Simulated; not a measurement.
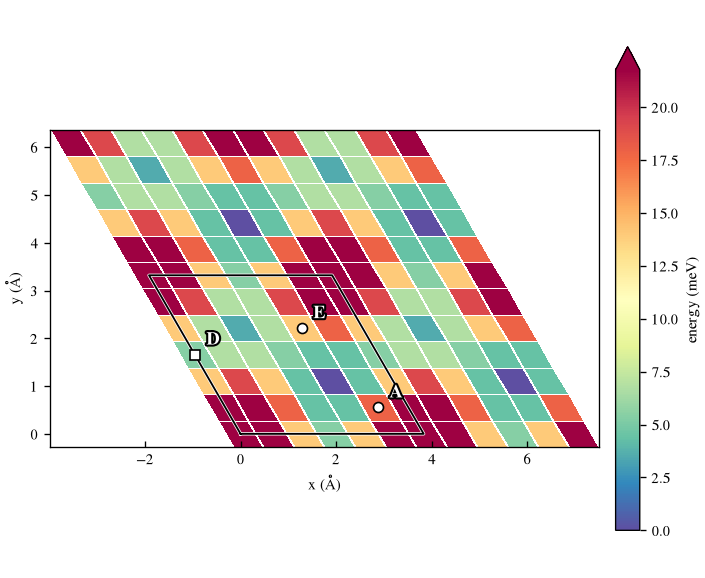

CO on a two-dimensional sheet of Te₂Pt of the 1H type (12 atoms of substrate and one adsorbate in a 2 × 2 cell). CO (O end down) is moved over the surface cell at a fixed height above a rigid substrate; the origin of the map has the adsorbate above Te5; the height is held at 3.40 Å. Places are given modulo a cell vector. The map is drawn in real space over the plane of the surface. The scan uses a 6 × 6 grid; 10 points were computed and 26 follow by symmetry. Places are given in fractions of the 1 × 1 surface cell. Energies: meV, counted from the lowest grid point. At a fixed height the lowest place need not be the adsorption site. These are results of DFT PBE+D3(BJ), scalar-relativistic, plane waves, PAW, not measurements. Settings: cutoff 420 eV, k-mesh 6×6×1, gaussian smearing 0.1 eV, no spin polarisation.

The picture shows one coloured cell a grid point, the outline of one cell of the 2 × 2 shown, one colour for all values above the top of the scale, lettered points.

**What kind of point is each of A, D, E: minimum, saddle, maximum or slope?**

A: on a slope; D: saddle point; E: on a slope. (In these two coordinates alone; a stationary point may lie a little off the grid point.)

**Rank the lettered points by energy, lowest first.**

D (5.4 meV), E (14.0 meV), A (17.9 meV).

PAW datasets: the set soft_1.

A run of the calculation behind this (14 atoms in its input) took 23 min of wall time on 2 threads of Arm Neoverse V1. Launch command: `dft run input.yaml --threads 2 --pin off --max-ram 6144MiB --backend cpu --events-out ev --progress --plain --runs-dir out`. The host was shared, so the time is rough. The program was a development build.
